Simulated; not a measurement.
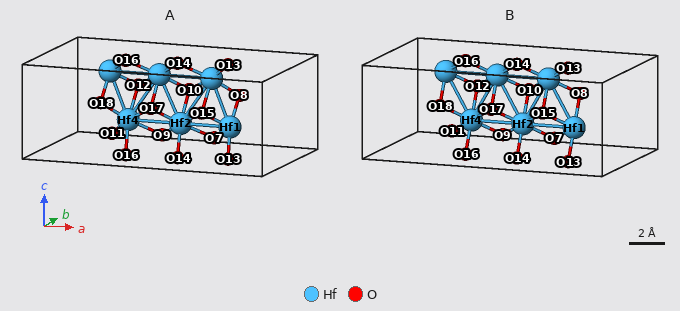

Two geometries of a wire of composition HfO2, drawn at one scale. One is the start of a relaxation, the other its converged end. The picture is a ball-and-stick view of the cell of the calculation, with the vacuum cut short, seen slightly off an axis.

All numbers below come from an electronic-structure code, DFT PBEsol, scalar-relativistic, plane waves, PAW. Settings: plane-wave cutoff 420 eV; k-point mesh 1 × 1 × 6; occupations gaussian; smearing width 0.05 eV; no spin polarisation; cell relaxed at fixed a, b, alpha, beta, gamma; force threshold 0.02 eV/Å; at most 45 steps.

Which of the two is the end point?

Answer. Structure A is the relaxed one. Case: armchair ribbon, 6 formula units a period. The largest moves relative to the structure's centre, 0.26 Å, are those of Hf atoms. By element the largest moves are Hf 0.26 Å, O 0.15 Å. Along the periodic axis the drawn cell goes c 5.575 → 5.622 Å (+0.8 %). Some distances before and after: Hf–Hf 3.219 → 3.421 Å, Hf–Hf 3.219 → 3.035 Å, Hf–O 2.094 → 1.944 Å, Hf–O 2.094 → 2.230 Å. Among the angles between lasting bonds that change: Hf–O–Hf 100.4° → 95.2°, Hf–O–Hf 100.4° → 104.7°, Hf–O–Hf 100.4° → 96.4°. After 7 accepted moves (8 points after the start) the energy has fallen by 2.629 eV per cell of the calculation. Largest force component: 4.1 eV/Å at the start, 0.0021 eV/Å at the end. The SCF was repeated once at an unchanged geometry on a basis and grid sized afresh for the cell, which shifted the energy by 9.6 meV per cell of the calculation at most.

Timing: the PBEsol cell relaxation behind this (18 atoms in its input) needed 2.2 min (wall time) on 4 threads of Arm Neoverse V2, with a peak memory of 2.8 GiB. The command was `dft run input.yaml --threads 4 --pin off --max-ram 11264MiB --backend cpu --events-out ev --progress --plain --runs-dir out`. The host was shared, and the program was a development build.
